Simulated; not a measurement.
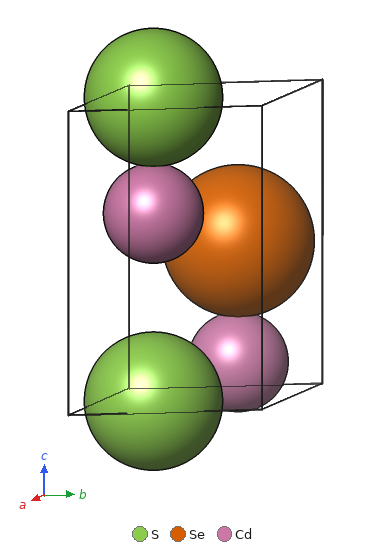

Space-filling drawing of the structure, looking slightly off an axis. Atoms at the boundary of the conventional unit cell (the box) are drawn once for each face, edge or corner they touch.

Cd2SeS, space group P3m1 (No. 156), a = 4.251 Å, b = 4.251 Å, c = 6.581 Å, α = 90.00°, β = 90.00°, γ = 120.00°. Starting structure: a structure type filled with these elements by a generator (whether the compound takes this form wasn't checked). The cell was then strained or its atoms displaced on purpose. It was run through an electronic-structure code as a DFT input.

This one geometry was computed with an electronic-structure code (DFT, plane waves, PAW) at three levels of theory: HSE06, PBE and r2SCAN. It was relaxed with r2SCAN and then strained.

### How does the band gap change with the level of theory?

PBE: a gap of 0.94 eV, direct; r2SCAN: a gap of 1.42 eV, direct; HSE06: a gap of 1.91 eV, direct.

### Collect the results in a table.

| level | cutoff (eV) | k-mesh of the run's cell | gap (eV) | pressure (GPa) |
| --- | --- | --- | --- | --- |
| HSE06 | 420 | 6×6×4 | 1.91 | 3.3 |
| PBE | 420 | 12×12×4 | 0.94 | 4.5 |
| r2SCAN | 500 | 12×12×4 | 1.42 | 3.1 |

Gaps are taken on the k-mesh, the band path or extra points of each run.

Wall-clock times with 4 atoms in the input: PBE single point, 7.1 s; r2SCAN single point, 16 s; HSE06 single point, 2.1 min. They ran on 4 threads (processor not recorded). Each time covers all that its run computed. The program was a development build.
